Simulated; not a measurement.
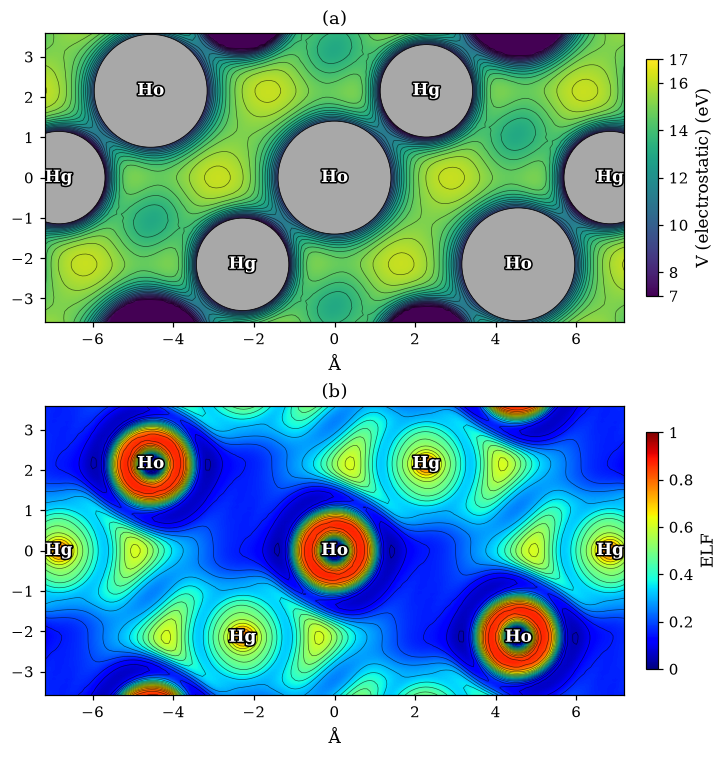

Figure. HoHg. (a) electrostatic potential energy of an electron; (b) electron localisation function on the (110) plane of the conventional cell. Grey discs cover the atomic cores in the potential map.

Space group R-3m; a generated structure, not necessarily the stable one; computed without spin polarisation; no Hubbard U on the f states and no spin–orbit coupling.

Theory: DFT PBE, scalar-relativistic, plane waves, PAW; 4f electrons in the core of a trivalent norm-conserving potential.

> Read the bonding off the picture.

The plane passes through Ho and Hg nuclei. Ho–Hg (3.14 Å): the ELF is about 0.25 at the midpoint; no shared electron pair shows on this line. The features right at Ho and Hg lie inside the core regions, where the map follows smoothed inner orbitals and isn't to be read closely. Outside the cores the potential energy rises away from the atoms and is highest about 2.2 Å from the nearest atoms; its zero is arbitrary.

> Metal or insulator at this level of theory?

It has no gap at the Fermi level in this calculation.

Time and hardware: the PBE cell relaxation behind this (2 atoms in its input) needed 96 s of wall time on one thread of Arm Neoverse V1, with a peak memory of 0.63 GiB. The host was shared, so the time is rough. The program was a development build.
